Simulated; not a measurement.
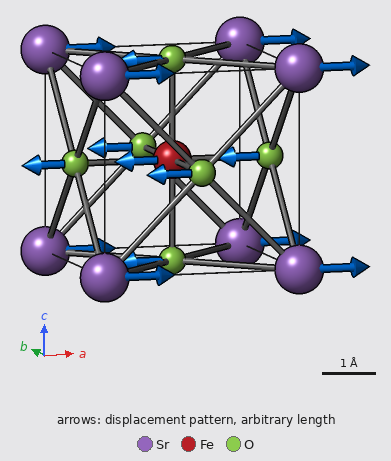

Phonons of a crystal of SrFeO3 (a generated structure), space group Pm-3m (No. 221), at the zone centre. The optical levels lie at 155 (×3), 251 (×3), 275 (×3), 505 (×3) cm⁻¹. One mode is drawn. Displacements are drawn as blue arrows; their common scale and sign are arbitrary. The picture is a ball-and-stick view of the cell of the calculation, seen slightly off an axis.

All numbers below come from an electronic-structure code, DFT PBE, scalar-relativistic, plane waves, PAW. Set-up: plane-wave cutoff 420 eV; k-point mesh 10 × 10 × 10; occupations gaussian; smearing width 0.2 eV; collinear spin.

The frequencies depend somewhat on the k-mesh and the smearing.

### To which level does it belong?

The level at 155 cm⁻¹. This is the T₁u mode (triply degenerate; one member of the set is drawn), the lowest optical level, infrared-active by symmetry. The Sr sublattice moves against the O and Fe sublattices, along a; the kinetic energy is shared as Sr 54 %, Fe 24 %, O 22 %. In this calculation the crystal has no gap, so free carriers would screen its infrared response.

Cost: a run of the PBE phonon calculation behind this needed 7.3 min of wall time on one thread of Arm Neoverse V1, with a peak memory of 1.7 GiB. The command was `dft run input.yaml --threads 1 --pin off --max-ram 2560MiB --backend cpu --events-out ev --progress --plain --runs-dir out`. The host was shared, so the time is rough. The program was a development build.
